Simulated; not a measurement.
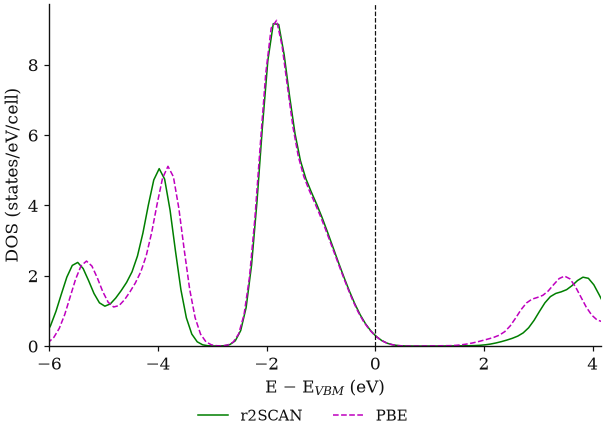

Total densities of states of CuI (zincblende type before straining), space group R3m (No. 160), 2 atoms in the primitive cell, relaxed with r2SCAN, then under +0.5 % epitaxial 111 strain (a = 4.281 Å, c = 10.392 Å (hexagonal axes)), by two methods on the same cell. The DOS curves are built from the levels of the k mesh with Gaussians 0.55 eV wide, which also blur the band edges; ripples of that width can come from the mesh. Each is counted from its own valence-band top.

What changes from one method to the other?

Answer. r2SCAN gives a gap of 1.64 eV and PBE gives a gap of 1.15 eV.

Settings. r2SCAN: built-in PAW set, no spin polarisation, no spin-orbit coupling, 8×8×8 k mesh, 500 eV cutoff, fixed occupations. PBE: built-in PAW set, no spin polarisation, no spin-orbit coupling, 8×8×8 k mesh, 420 eV cutoff, Fermi-Dirac smearing of 0.02 eV.

Gaps are the smallest over all k points computed. Spin-orbit coupling is left out, which matters for I. LDA, GGA and most meta-GGA functionals understate gaps. r2SCAN: the PAW data sets were made with another functional.

Wall times with 2 atoms in the input: PBE single point, 10 s; r2SCAN single point, 23 s. They ran on 2 threads (processor not recorded). Launch command: `dft run input.yaml --threads 2 --pin off --max-ram 2211MiB --backend cpu --events-out ev --progress --plain --runs-dir out`. The times give a sense of scale, and aren't a controlled comparison. The program was a development build.
